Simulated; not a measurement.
# linear Al chain: how converged is the conductance?

Aim: which of lead length, box width, cutoff and smearing moves the conductance, and what does each cost?

Method: DFT PBE, plane waves, PAW; relaxation of a chain's period, in the first sound run; inputs show where later runs differ.

## Step 1: Set-up

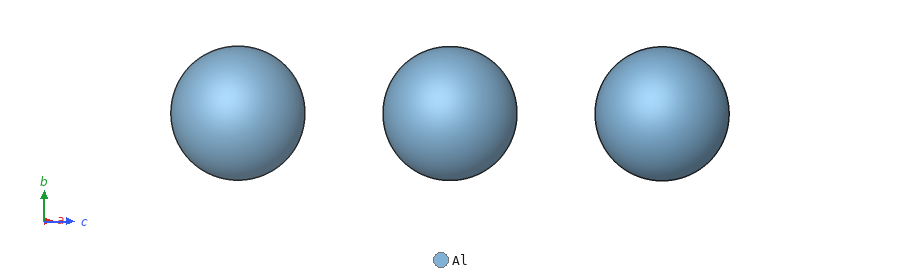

Start, viewed from the side, with the c axis across the page; aluminium light blue. 1×1×2 cells are drawn. Some periodic images of atoms are drawn too.

The cell holds 1 atom: 1 Al. Its edges and angles: a = 7.500 Å, b = 7.500 Å, c = 2.251 Å, α = 90.0°, β = 90.0°, γ = 90.0°. Vacuum lies along a and b. The structure's axis is c.

Coordinates:

```cif
data_structure
_symmetry_space_group_name_H-M 'P 1'
_symmetry_Int_Tables_number 1
_cell_length_a 7.5000
_cell_length_b 7.5000
_cell_length_c 2.2506
_cell_angle_alpha 90.000
_cell_angle_beta 90.000
_cell_angle_gamma 90.000
_cell_volume 126.60
loop_
_atom_site_label
_atom_site_type_symbol
_atom_site_fract_x
_atom_site_fract_y
_atom_site_fract_z
_atom_site_occupancy
Al1 Al 0.50000 0.50000 0.00000 1
```

## Step 2: Relaxation of atoms and period

Band widths follow the bond lengths, so the chain is relaxed first. The atoms and the third cell vector are free; the box across stays fixed as vacuum. Moments are seeded so that a magnetic state can form if it lies lower. A Fermi-Dirac smearing is set since the result may be a metal. The pressure printed is a third of the stress's trace over the whole box, vacuum included; only the stress along the axis is relaxed.

The input, input.yaml:

```yaml
crystal:
  lattice:
    - [7.5, 0.0, 0.0]
    - [0.0, 7.5, 0.0]
    - [0.0, 0.0, 2.2506]
  atoms:
    - { symbol: Al, position: [0.5, 0.5, 0.0], spin: 0.5 }
magnetization:
  spin_polarized: true
kpoints:
  mp_grid: { grid: [1, 1, 36] }
scf:
  occupations: { method: fermi_dirac, width: 0.05 }
hamiltonian:
  xc: pbe
relax:
  cell: { fix: [a, b, alpha, beta, gamma] }
  max_steps: 60
```

Launch:

```sh
$ dft run input.yaml --threads 4 --pin off --max-ram 8192MiB --backend cpu --events-out ev --progress --plain --runs-dir out
```

Numbers of over 12 decimals in the logs are rounded to 6 here.

Output:

```text
Engine: dft, x86_64-unknown-linux-gnu
Pseudopotentials: kind: paw
Pseudopotential: Al, paw, valence charge 3, recommended cutoff 420 eV (normal), Al.paw
Functional definition: PBE
  parameter kappa = 0.804
  parameter beta = 0.066725
  exchange = pbe_x(kappa = kappa, mu = beta*pi^2/3)
  correlation = pbe_c(beta = beta)
Crystal: 1 atoms, lattice volume = 126.596 Å³
Basis set: ecut = 420 eV, 2463 PW (Γ), exchange–correlation on 108×108×32 points (8 copies of the dense FFT grid, shifted against one another)
Bands: 6, of which v1, the nominal top of the filled ones, is band 2 counted from 1 (1 counted from 0)
Symmetry: 16 space group operations
Space group: P4/mmm (ITA 123), of the structure as read, at distance tolerance 5.0e-5 Å
Magnetic group: BNS 123.339 (UNI 999), of the structure as read, at distance tolerance 5.0e-5 Å
k-points: 19 of 36
Non-local potential: Al, projectors of the file, l = 0: 2, l = 1: 2, l = 2: 1
PAW form: soft (Blöchl's): semilocal exchange-correlation on the pseudo side does not see the compensation charge
PAW one-centre angular grid: Al, 110 points (default); XC on 64 Gauss nodes
Initial density: superposition of atomic densities (neutral atoms: chi_scale 0, normalization atom)
Starting moments: Σ|m| = 0.5 μB on 1 of 1 site
Initial wavefunctions: pseudopotential atomic-orbital guess
Functional: x = pbe(κ = 0.804, μ = 0.219515), c = pbe(β = 0.066725)
SCF iter   1: F=—  HF=-535.624706 eV  |F-HF|=—  |Δ(HF+E_count)|=         —  Δρ=1.09e-2 (↑8.44e-3 ↓1.09e-2)  dr2=6.71e-1  dr2_m=7.73e-3  M=0.274 μB ∫|m|=0.274 μB  β_m=0.30  ethr=3.10e-3  ⟨swp⟩=6.4  Hψ=2669  notcnv=0
preconditioner: auto → LDOS  [metal: Δε(μ)=0.097 eV  Ē_g=7.841 eV  σ=0.050 eV  W_gap=0.45  n_scr=8 (ndim 8)  ℏωp=5.5 eV  f_vac=0.381  D(μ)=1.32/eV (n_scr^D=8)]
spin=Collinear: LDOS preconditioning applied to the charge; magnetization (m = ρ↑ − ρ↓) channel mixes plain (no charge-response kernel on spin).
SCF iter   2: F=—  HF=-535.526384 eV  |F-HF|=—  |Δ(HF+E_count)|=   9.83e-2  Δρ=8.03e-3 (↑6.17e-3 ↓8.03e-3)  dr2=3.74e-1  dr2_m=4.78e-3  M=0.243 μB ∫|m|=0.243 μB  β_m=0.30  ethr=3.10e-3  ⟨swp⟩=2.1  Hψ=640  notcnv=0  defer=16
preconditioner: auto → none  [insulator: Δε(μ)=0.147 eV  Ē_g=7.954 eV  σ=0.050 eV  W_gap=0.62  n_scr=8 (ndim 8)  ℏωp=5.7 eV  f_vac=0.414  D(μ)=1.18/eV (n_scr^D=8)  ε∞_Penn≈1.5]
SCF iter   3: F=—  HF=-535.378825 eV  |F-HF|=—  |Δ(HF+E_count)|=   1.48e-1  Δρ=3.21e-3 (↑3.21e-3 ↓2.73e-3)  dr2=1.39e-2  dr2_m=2.96e-3  M=0.213 μB ∫|m|=0.213 μB  β_m=0.30  ethr=3.10e-3  ⟨swp⟩=2.4  Hψ=434  notcnv=0  defer=16
SCF iter   4: F=—  HF=-535.403593 eV  |F-HF|=—  |Δ(HF+E_count)|=   2.48e-2  Δρ=1.80e-3 (↑1.57e-3 ↓1.80e-3)  dr2=4.56e-3  dr2_m=1.72e-3  M=0.195 μB ∫|m|=0.196 μB  β_m=0.30  ethr=4.63e-4  ⟨swp⟩=2.8  Hψ=472  notcnv=0  defer=19
SCF iter   5: F=—  HF=-535.410619 eV  |F-HF|=—  |Δ(HF+E_count)|=   7.03e-3  Δρ=9.94e-4 (↑9.94e-4 ↓9.35e-4)  dr2=2.63e-5  dr2_m=1.08e-3  M=0.178 μB ∫|m|=0.180 μB  β_m=0.30  ethr=1.52e-4  ⟨swp⟩=2.8  Hψ=410  notcnv=0  defer=19
SCF iter   6: F=—  HF=-535.411877 eV  |F-HF|=—  |Δ(HF+E_count)|=   1.26e-3  Δρ=7.82e-4 (↑7.82e-4 ↓7.74e-4)  dr2=2.64e-6  dr2_m=7.02e-4  M=0.164 μB ∫|m|=0.166 μB  β_m=0.30  ethr=8.77e-7  ⟨swp⟩=2.4  Hψ=376  notcnv=0  defer=19
SCF iter   7: F=—  HF=-535.412770 eV  |F-HF|=—  |Δ(HF+E_count)|=   8.93e-4  Δρ=6.45e-4 (↑6.39e-4 ↓6.45e-4)  dr2=3.36e-7  dr2_m=4.79e-4  M=0.151 μB ∫|m|=0.153 μB  β_m=0.30  ethr=8.81e-8  ⟨swp⟩=2.1  Hψ=383  notcnv=0  defer=19
Mixer restart at iter 7: flushing history
spin-set hold released at iteration 7 (site moments contracting): the magnetisation degrees of freedom join the quasi-Newton model from the next iteration; the mixer history was flushed
SCF iter   8: F=—  HF=-535.413443 eV  |F-HF|=—  |Δ(HF+E_count)|=   6.73e-4  Δρ=5.44e-4 (↑5.43e-4 ↓5.44e-4)  dr2=3.16e-8  dr2_m=3.42e-4  M=0.138 μB ∫|m|=0.140 μB  β_m=0.43  ethr=1.12e-8  ⟨swp⟩=2.8  Hψ=317  notcnv=0  defer=19
SCF iter   9: F=—  HF=-535.415368 eV  |F-HF|=—  |Δ(HF+E_count)|=   1.92e-3  Δρ=2.97e-4 (↑2.97e-4 ↓2.96e-4)  dr2=1.81e-8  dr2_m=1.02e-4  M=0.085 μB ∫|m|=0.088 μB  β_m=0.44  ethr=1.05e-9  ⟨swp⟩=4.1  Hψ=483  notcnv=0  defer=19
SCF iter  10: F=—  HF=-535.416627 eV  |F-HF|=—  |Δ(HF+E_count)|=   1.26e-3  Δρ=1.36e-4 (↑1.29e-4 ↓1.36e-4)  dr2=1.78e-6  dr2_m=2.02e-5  M=0.033 μB ∫|m|=0.034 μB  β_m=0.73  ethr=6.04e-10  ⟨swp⟩=5.1  Hψ=503  notcnv=0  defer=19
SCF iter  11: F=—  HF=-535.416830 eV  |F-HF|=—  |Δ(HF+E_count)|=   2.04e-4  Δρ=1.97e-5 (↑1.97e-5 ↓1.51e-5)  dr2=1.67e-7  dr2_m=3.40e-7  M=-0.003 μB ∫|m|=0.003 μB  β_m=0.69  ethr=6.04e-10  ⟨swp⟩=5.2  Hψ=473  notcnv=0  defer=19
SCF iter  12: F=—  HF=-535.416832 eV  |F-HF|=—  |Δ(HF+E_count)|=   2.09e-6  Δρ=3.53e-6 (↑3.53e-6 ↓3.42e-6)  dr2=8.37e-10  dr2_m=1.38e-8  M=0.000 μB ∫|m|=0.000 μB  β_m=0.85  ethr=6.04e-10  ⟨swp⟩=4.9  Hψ=563  notcnv=0
SCF iter  13: F=—  HF=-535.416832 eV  |F-HF|=—  |Δ(HF+E_count)|=   4.98e-8  Δρ=1.21e-6 (↑1.21e-6 ↓1.13e-6)  dr2=2.81e-10  dr2_m=1.56e-9  M=-0.000 μB ∫|m|=0.000 μB  β_m=0.92  ethr=2.79e-11  ⟨swp⟩=4.0  Hψ=506  notcnv=0
SCF iter  14: F=—  HF=-535.416832 eV  |F-HF|=—  |Δ(HF+E_count)|=   1.99e-8  Δρ=7.03e-8 (↑6.96e-8 ↓7.03e-8)  dr2=8.32e-14  dr2_m=5.67e-12  M=-0.000 μB ∫|m|=0.000 μB  β_m=0.96  ethr=9.37e-12  ⟨swp⟩=3.8  Hψ=473  notcnv=0
SCF iter  15: F=-535.416832 eV  HF=-535.416832 eV  |F-HF|=3.41e-13  |Δ(HF+E_count)|=  7.01e-11  Δρ=9.67e-9 (↑9.67e-9 ↓8.80e-9)  dr2=9.77e-15  dr2_m=9.81e-14  M=-0.000 μB ∫|m|=0.000 μB  ethr=1.00e-12  ⟨swp⟩=2.0  Hψ=381  notcnv=0
WARN: the starting moments were not kept: the SCF closed with an absolute magnetisation of 2.1e-6 μB, where they sum to 0.5 μB in size (1 site). That is at most 0.1 of that sum. Measured as dr2_m measures the in/out step, that magnetisation stands 3.5e-13 eV from none, at or under the dr2_threshold of 1.0e-7 eV: it is no larger than a step whose dr2_m would equal this threshold. The system may hold no moment; this SC [...]
SCF 1 converged in 15 iterations: F = -535.416832 eV  dr2 = 9.77e-15
  greatest PAW one-centre occupation: 0.508 electrons in one spin orbital (limit 2), on the Al atom at site 0 (counted from 0), in its partial waves of l = 0
relax step   1: F+E_penalty+E_count = -535.41683240 eV  Δ(F+E_penalty+E_count) = +0.000e0 eV  max|allowed force component| = 0.000e0 eV/Å  Δτ_max = 0.0000 Å  P = +2.042 GPa  Ω = 126.596 Å³  fix = [a, b, alpha, beta, gamma]  reactions: a +0.205, b +0.205 GPa  (15 SCF iters, dr2 threshold 1.00e-7 eV, accepted)
Crystal: 1 atoms, lattice volume = 132.127 Å³
[...]
SCF iter   5: F=-535.565011 eV  HF=-535.565011 eV  |F-HF|=1.84e-7  |Δ(HF+E_count)|=   6.21e-7  Δρ=5.98e-6 (↑5.98e-6 ↓5.79e-6)  dr2=1.58e-9  dr2_m=4.24e-8  M=-0.002 μB ∫|m|=0.002 μB  β_m=0.86  ethr=3.33e-9  ⟨swp⟩=4.2  Hψ=535  notcnv=0
iter 6 did not close the SCF: its close was put off for a magnetic moment that had not settled (scf_convergence_deferred on its scf_iter line)
SCF iter   6: F=-535.565012 eV  HF=-535.565012 eV  |F-HF|=3.59e-8  |Δ(HF+E_count)|=   5.72e-7  Δρ=3.15e-6 (↑2.08e-6 ↓3.15e-6)  dr2=3.36e-9  dr2_m=8.02e-9  M=-0.001 μB ∫|m|=0.001 μB  β_m=0.93  ethr=5.27e-11  ⟨swp⟩=1.2  Hψ=711  notcnv=0
iter 7 did not close the SCF: its close was put off for a magnetic moment that had not settled (scf_convergence_deferred on its scf_iter line)
SCF iter   7: F=-535.565012 eV  HF=-535.565012 eV  |F-HF|=6.40e-9  |Δ(HF+E_count)|=   1.09e-7  Δρ=1.09e-6 (↑1.09e-6 ↓1.05e-6)  dr2=2.28e-11  dr2_m=1.41e-9  M=-0.000 μB ∫|m|=0.000 μB  β_m=0.96  ethr=5.27e-11  ⟨swp⟩=1.0  Hψ=698  notcnv=0
SCF iter   8: F=-535.565012 eV  HF=-535.565012 eV  |F-HF|=1.53e-11  |Δ(HF+E_count)|=   2.32e-8  Δρ=1.23e-7 (↑1.23e-7 ↓8.25e-8)  dr2=5.89e-11  dr2_m=1.91e-12  M=0.000 μB ∫|m|=0.000 μB  ethr=1.00e-12  ⟨swp⟩=1.0  Hψ=762  notcnv=0
the starting moments were not kept: the SCF closed with an absolute magnetisation of 2.8e-6 μB, where they sum to 0.5 μB in size (1 site). That is at most 0.1 of that sum. Measured as dr2_m measures the in/out step, that magnetisation stands 6.0e-13 eV from none, at or under the dr2_threshold of 1.0e-7 eV: it is no larger than a step whose dr2_m would equal this threshold.
SCF 3 converged in 8 iterations: F = -535.565012 eV  dr2 = 5.89e-11
  greatest PAW one-centre occupation: 0.486 electrons in one spin orbital (limit 2), on the Al atom at site 0 (counted from 0), in its partial waves of l = 0
relax step   3: F+E_penalty+E_count = -535.56501172 eV  Δ(F+E_penalty+E_count) = -2.018e-2 eV  max|allowed force component| = 0.000e0 eV/Å  Δτ_max = 0.0000 Å  P = +0.280 GPa  Ω = 134.939 Å³  energy of the carried Pulay correction = -4.887e-4 eV  fix = [a, b, alpha, beta, gamma]  reactions: a +0.201, b +0.201 GPa  (8 SCF iters, dr2 threshold 1.00e-7 eV, accepted)
[...]
relax step   4: F+E_penalty+E_count = -535.56621365 eV  Δ(F+E_penalty+E_count) = -1.202e-3 eV  max|allowed force component| = 0.000e0 eV/Å  Δτ_max = 0.0000 Å  P = +0.136 GPa  Ω = 135.855 Å³  energy of the carried Pulay correction = -5.407e-4 eV  fix = [a, b, alpha, beta, gamma]  reactions: a +0.200, b +0.200 GPa  (8 SCF iters, dr2 threshold 1.00e-7 eV, accepted)
Basis set: ecut = 420 eV, 2633 PW (Γ), exchange–correlation on 108×108×36 points (8 copies of the dense FFT grid, shifted against one another)
Initial wavefunctions: pseudopotential atomic-orbital guess (no wavefunctions were taken with the density)
iter 1 solved again at ethr=1.05e-6 eV; its pass at ethr=3.10e-3 eV (dr2=3.16e-5 eV) is discarded
SCF iter   1: F=—  HF=-535.567334 eV  |F-HF|=—  |Δ(HF+E_count)|=         —  Δρ=2.57e-5 (↑2.57e-5 ↓2.57e-5)  dr2=3.53e-7  dr2_m=8.86e-14  M=0.000 μB ∫|m|=0.000 μB  β_m=0.30  ethr=1.05e-6  ⟨swp⟩=2.7  Hψ=3252  notcnv=0
preconditioner: auto → none  [insulator: Δε(μ)=0.167 eV  Ē_g=7.089 eV  σ=0.050 eV  W_gap=0.68  n_scr=8 (ndim 8)  ℏωp=5.5 eV  f_vac=0.475  D(μ)=1.27/eV (n_scr^D=8)  ε∞_Penn≈1.6]
SCF iter   2: F=—  HF=-535.567338 eV  |F-HF|=—  |Δ(HF+E_count)|=   3.97e-6  Δρ=1.82e-5 (↑1.82e-5 ↓1.82e-5)  dr2=1.68e-7  dr2_m=6.68e-14  M=0.000 μB ∫|m|=0.000 μB  β_m=0.62  ethr=1.18e-8  ⟨swp⟩=2.1  Hψ=286  notcnv=0
SCF iter   3: F=—  HF=-535.567347 eV  |F-HF|=—  |Δ(HF+E_count)|=   9.00e-6  Δρ=9.73e-7 (↑9.72e-7 ↓9.73e-7)  dr2=1.20e-9  dr2_m=2.32e-14  M=0.000 μB ∫|m|=0.000 μB  β_m=0.72  ethr=5.60e-9  ⟨swp⟩=2.0  Hψ=292  notcnv=0
SCF iter   4: F=—  HF=-535.567347 eV  |F-HF|=—  |Δ(HF+E_count)|=   6.95e-9  Δρ=5.68e-8 (↑5.61e-8 ↓5.68e-8)  dr2=2.83e-11  dr2_m=1.41e-14  M=0.000 μB ∫|m|=0.000 μB  β_m=0.71  ethr=3.99e-11  ⟨swp⟩=2.0  Hψ=290  notcnv=0
SCF iter   5: F=—  HF=-535.567347 eV  |F-HF|=—  |Δ(HF+E_count)|=   8.54e-9  Δρ=4.54e-8 (↑4.54e-8 ↓4.54e-8)  dr2=2.75e-11  dr2_m=1.03e-14  M=0.000 μB ∫|m|=0.000 μB  β_m=0.85  ethr=1.00e-12  ⟨swp⟩=8.1  Hψ=946  notcnv=0
SCF iter   6: F=-535.567347 eV  HF=-535.567347 eV  |F-HF|=1.47e-11  |Δ(HF+E_count)|=  1.24e-10  Δρ=2.76e-8 (↑2.68e-8 ↓2.76e-8)  dr2=7.71e-12  dr2_m=6.02e-15  M=0.000 μB ∫|m|=0.000 μB  ethr=1.00e-12  ⟨swp⟩=4.0  Hψ=818  notcnv=0
the starting moments were not kept: the SCF closed with an absolute magnetisation of 9.7e-7 μB, where they sum to 0.5 μB in size (1 site). That is at most 0.1 of that sum. Measured as dr2_m measures the in/out step, that magnetisation stands 6.2e-14 eV from none, at or under the dr2_threshold of 1.0e-11 eV: it is no larger than a step whose dr2_m would equal this threshold.
SCF 5 converged in 6 iterations: F = -535.567347 eV  dr2 = 7.71e-12
relax step   5: F+E_penalty+E_count = -535.56734720 eV  Δ(F+E_penalty+E_count) = -1.134e-3 eV  max|allowed force component| = 0.000e0 eV/Å  Δτ_max = 0.0000 Å  P = +0.147 GPa  Ω = 135.855 Å³  fix = [a, b, alpha, beta, gamma]  reactions: a +0.206, b +0.206 GPa  stress off target by 2.88e-2 GPa on what of the cell is left free  SCF on the basis re-selected at this cell (its energy is not comparable with the rows above)  (6 SCF iters)
basis re-selected at this cell: Δ(F+E_penalty+E_count) = -1.134e-3 eV, ΔP = +0.011 GPa vs the last step (what re-selecting the basis moved, of the pressure what is left beyond the Pulay correction that the steps carried, after the strain that the cell walked since its last selection, with what the two solves' SCF thresholds leave and, on support functions, any second-order correction that the steps lacked; it is no measure of the basis error at this ecutwfc). The dense FFT grid was sized anew with the basis: this SCF ran on 54×54×18 points, the steps before it on 54×54×16, so part of this shift can come from that change (see relax.cell in the input reference). [rest of the remark cut]
SCF converged after 6 iterations
Magnetization: 0.0000 μB (1.5000 up, 1.5000 down)
Absolute magnetization: 0.0000 μB (∫|ρ↑−ρ↓|, with the PAW one-centre terms)
Spin contamination: 0.0000 ħ² per cell (⟨S²⟩ above its minimum at these occupations)
Per-site moments (μB) at R_I (Å): [(1.5026236949516078e-7, 0.996267)]
Free energy (F): -535.567347 eV
Harris-Foulkes:  -535.567347 eV  (|F-HF|=1.47e-11)
Internal energy: -535.556339 eV  (E = F + TS)
E sigma→0 (E₀):  -535.561843 eV
Entropy (-TS):   -0.011008 eV (-11.008 meV/atom)
Fermi energy:    -2.517209 eV
--- Per-component energies (eV) ---
  E_band       = -16.705828
  E_kinetic    = 19.220522
  E_local      = -73.565391  (includes V_loc(G=0)·N_el)
  E_nonlocal   = 11.198133
  E_hartree    = 27.592664
  E_xc         = -36.813497
  E_vxc        = -24.965564  (∫ρ·V_xc dr)
  E_paw        = -467.448409  (= ΣΔE_a)
  E_vpaw       = -3.778875  (= ΣTr[D̂ρ^β])
  E_aug_tail   = -0.000002  (compensation charges beyond the density's cutoff)
  E_ewald      = -15.740358
  E_smearing   = -0.011008  (= −TS)
  E_closure    = -0.000000  (closes the sum)
  Σ components = -535.567347   (vs F -535.567347, Δ=0.00e0)
--- Forces (eV/Å), atoms counted from 1 ---
  atom   1  Al     0.00000000     0.00000000     0.00000000
  max |Σ_I F_I| component: 1.38e-30 eV/Å
--- Stress (GPa, compression-positive) ---
        0.205513       0.000000       0.000000
        0.000000       0.205513       0.000000
        0.000000       0.000000       0.028842
  P = ⅓ Tr σ = 0.1466 GPa (1.466 kbar)
--- Relaxed structure (4 steps of the walk, 4 accepted, 1 SCFs on fresh bases) ---
  F+E_penalty+E_count = -535.56734720 eV   max|allowed force component| = 0.000e0 eV/Å   (the final SCF, on the basis selected at the relaxed cell)
  cell:  # Å, volume = 135.8546 Å³
    - [7.5, 0.0, 0.0]
    - [0.0, 7.5, 0.0]
    - [0.0, 0.0, 2.415193]
  atoms:
    - { symbol: Al, position: [0.5, 0.5, 0.0] }
```

It took 3.6 s on 4 threads of Intel Xeon Platinum 8488C (Sapphire Rapids), shared host; peak memory 0.41 GiB.

Relaxation path:

| step | energy less that of the first step (eV) | largest force component (eV/Å) | pressure (GPa) | volume (Å³) |
| --- | --- | --- | --- | --- |
| 1 | 0.0000 | 0.0000 | 2.04 | 126.60 |
| 2 | -0.1280 | 0.0000 | 0.78 | 132.13 |
| 3 | -0.1482 | 0.0000 | 0.28 | 134.94 |
| 4 | -0.1494 | 0.0000 | 0.14 | 135.85 |
| 5* | -0.1505 | 0.0000 | 0.15 | 135.85 |

Relaxation steps marked * repeat the geometry before them on a plane-wave basis chosen anew for their cell, so energy and pressure can jump there.

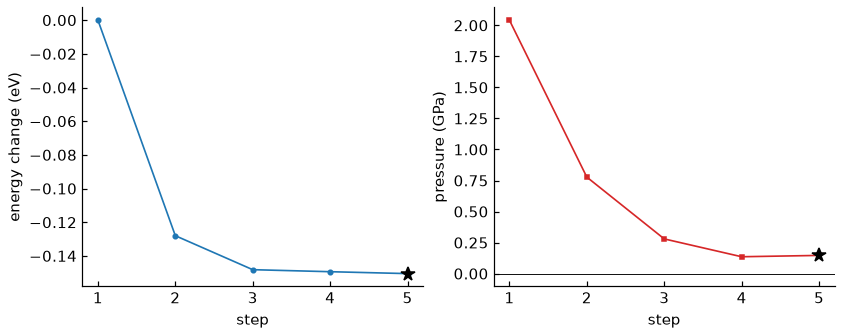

Energy and pressure along the relaxation. Stars mark steps on a basis chosen anew.

| cell as run | before | after | change |
| --- | --- | --- | --- |
| c (Å) | 2.251 | 2.415 | +7.3 % |

Final coordinates:

```cif
data_structure
_symmetry_space_group_name_H-M 'P 1'
_symmetry_Int_Tables_number 1
_cell_length_a 7.5000
_cell_length_b 7.5000
_cell_length_c 2.4152
_cell_angle_alpha 90.000
_cell_angle_beta 90.000
_cell_angle_gamma 90.000
_cell_volume 135.85
loop_
_atom_site_label
_atom_site_type_symbol
_atom_site_fract_x
_atom_site_fract_y
_atom_site_fract_z
_atom_site_occupancy
Al1 Al 0.50000 0.50000 0.00000 1
```

This step gave:

```
energy at zero smearing    : -535.5618 eV
cell length along the wire : 2.415 Å
```

The cell's length comes to 2.415 Å with no moment.

(Part 1 of 5 ends here.)

[Logs are printed without paths, hosts, clocks, repeated set-up lines and the standing remarks that a program may print on its own settings, such as how far it seeks lower states.]

[Hosts, paths, dates, database ids (printed as entryN), source tags and the programs' standing remarks are cut or masked in the printed files.]
